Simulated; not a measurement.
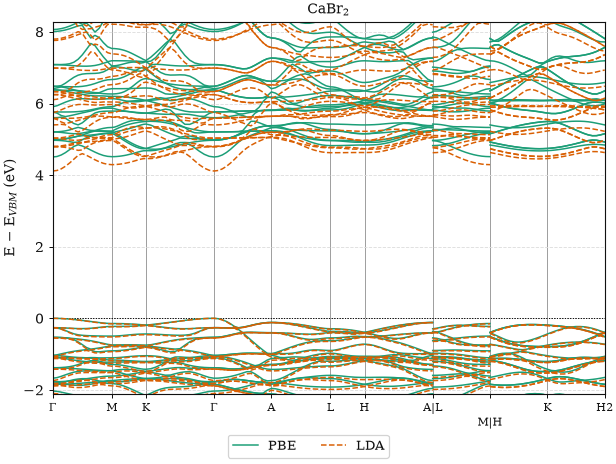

Band structures of CaBr2, space group P-31m, 9 atoms in the cell, by two methods on the same cell. Each is counted from its own valence-band top.

> How do the methods compare?

PBE gives a gap of 4.51 eV along the path and LDA gives a gap of 4.11 eV along the path. Over the top 3 filled bands the two differ by 0.01 eV on average.

Settings. PBE: DFT PBE, scalar-relativistic, plane waves, PAW, no spin polarisation, 6×6×4 k mesh, 420 eV cutoff. LDA: DFT LDA, scalar-relativistic, plane waves, PAW, no spin polarisation, 6×6×4 k mesh, 420 eV cutoff.

The structure is an invented one, so it need not be a known or stable phase.

Of two timed runs behind this (inputs of 9 atoms), the shorter needed 3.5 min of wall time and the longer 3.6 min, on one thread of Arm Neoverse V1. The hosts were shared, so the times are rough. The program was a development build.
